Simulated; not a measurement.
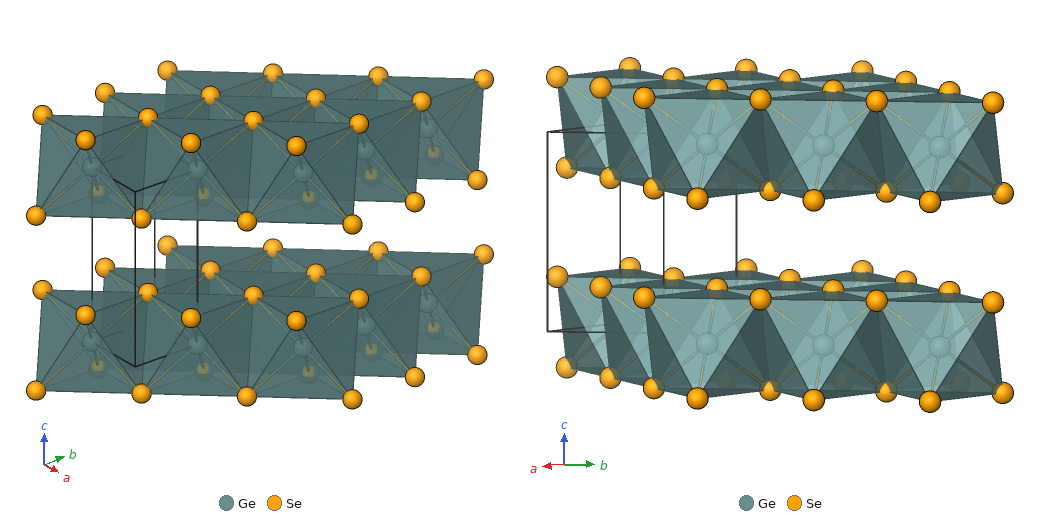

Polyhedra are drawn about Ge (bonds: Ge–Se below 2.9 Å); other atoms are plain spheres. Two views of the same piece.

System GeSe₂ (space group P-3m1, No. 164); source of the atomic positions: the input geometry of an electronic-structure calculation (not necessarily at equilibrium); the starting structure was generated, so it need not be a known form of this composition.

> What figure surrounds each Ge atom, and what does it share with the other drawn polyhedra?

Ge: GeSe6 octahedron, sharing edges with six neighbours.

> What is the connectivity of the polyhedra: isolated, groups, chains, layers or framework?

They form layers of edge-sharing octahedra parallel to (001).

> How far apart are the centres of linked polyhedra?

Centre to centre across a shared edge: 3.60 Å.

Timing: the r2SCAN single point behind this (3 atoms in its input) needed 3.7 s (wall time) on 4 threads (processor not recorded). The program was a development build.
